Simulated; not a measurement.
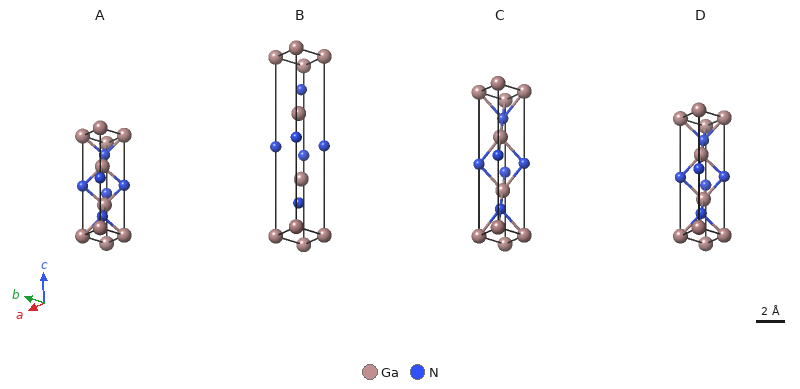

4 geometries from one relaxation of crystalline GaN (a generated structure, set up in R-3m) (coarse preliminary run), in shuffled order. Style: ball-and-stick. Shown: the conventional cell (3 times the calculation's cell), from a free direction. Lengths and directions refer to the drawn axes.

Method: DFT PBE, scalar-relativistic, plane waves, PAW. (plane-wave cutoff 420 eV; k-point mesh 6 × 6 × 6; occupations gaussian; smearing width 0.1 eV; collinear spin; cell and atoms relaxed; force threshold 0.04 eV/Å; at most 70 steps)

Question: Put them in the order of the run, from the start to the converged end.

Answer: B, C, D, A. They are steps 0, 4, 7, 12, at +2276 meV per atom, +1430 meV per atom, +418 meV per atom relative to the last. The energy falls by 2276 meV per atom in 11 accepted moves (12 points after the start). All forces vanish by symmetry, so only the cell relaxes. The pressure goes from −8.51 to −0.36 GPa. The SCF was repeated once at an unchanged geometry on a basis and grid sized afresh for the cell, which shifted the energy by 4.1 meV per atom at most. No atom moves by more than 0.005 Å relative to the cell. The volume changes by −58.7 %, with a = b 3.514 → 3.019 Å (−14.1 %), c 13.225 → 7.395 Å (−44.1 %). Among the contacts that change: Ga–N 2.996 → 2.135 Å. New near contacts form: Ga–N (3.00 → 2.13 Å). The space group (tolerance 0.01 Å) goes from R-3m (No. 166) to Fm-3m (No. 225). The program noted that the starting moments weren't kept. Cost: 46 s on 1 thread of Arm Neoverse V2 (shared host), peak memory 0.34 GiB.
